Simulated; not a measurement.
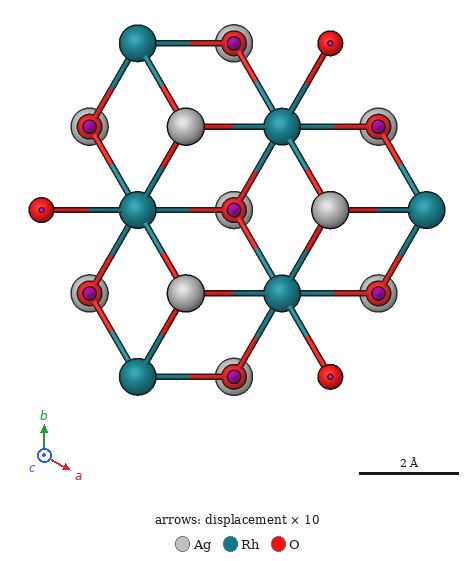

A relaxation of crystalline AgRhO₂ (built on the delafossite type). The starting structure is drawn; purple arrows show the displacements (the part carried along by the change of the cell is left out), magnified 10 times.

A ball-and-stick model of the atoms within 5.0 Å of the atom that moves most (axes of the conventional cell (3 times the calculation's cell)), seen along the c axis. Lengths and directions refer to the drawn axes.

Method: DFT PBE, scalar-relativistic, plane waves, PAW.

Input file:
```yaml
crystal:
  lattice:
    - [1.6996356536, 0.9812851021, 6.4171062301]
    - [-1.6996356536, 0.9812851021, 6.4171062301]
    - [0.0, -1.9625702043, 6.4171062301]
  atoms:
    - { symbol: Ag, position: [0.0, 0.0, 0.0] }
    - { symbol: Rh, position: [0.5, 0.5, 0.5] }
    - { symbol: O, position: [0.1066, 0.1066, 0.1066] }
    - { symbol: O, position: [0.8934, 0.8934, 0.8934] }
basis:
  ecutwfc: 420
  ecutrho_ratio: 4
kpoints:
  mp_grid: { grid: [12, 12, 12] }
hamiltonian:
  xc: pbe
scf:
  occupations: { method: gaussian, width: 0.05 }
output:
  forces: true
  stress: true
  eigenvalues: true
relax:
  f_tol: 0.01
  max_steps: 60
  cell: { stress_tol: 0.04 }
```

Command:
```bash
dft run input.yaml --threads 2 --pin off --max-ram 2662MiB --backend cpu --events-out ev --progress --plain --runs-dir out
```

### Atoms of which element are displaced furthest, and by how much?

Oxygen: up to 0.13 Å, against 0.00 Å for rhodium.

### What happened in the run?

Over 7 accepted moves (10 points after the start) the energy falls by 333 meV per atom. The largest force component goes from 2.5 to 0.00015 eV/Å. Pressure: −18.40 GPa at the start and 0.00 GPa at the end. At 3 points the geometry stayed and the basis and grid were re-selected for the new cell (energy shift of 3.9 meV per atom at most each time). The largest moves relative to the cell, 0.13 Å, are those of O3 and O4. O3 goes along +c. Rh and Ag stay in place. The volume changes by −18.2 %, with a = b 3.399 → 3.106 Å (−8.6 %), c 19.251 → 18.852 Å (−2.1 %). Among the contacts that change: Rh2–O3 2.278 → 2.056 Å, Ag1–O3 2.052 → 2.135 Å. The space group stays R-3m (No. 166). Cost: 99 s on 2 threads of Arm Neoverse V1, with other jobs on the host, peak memory 0.56 GiB.
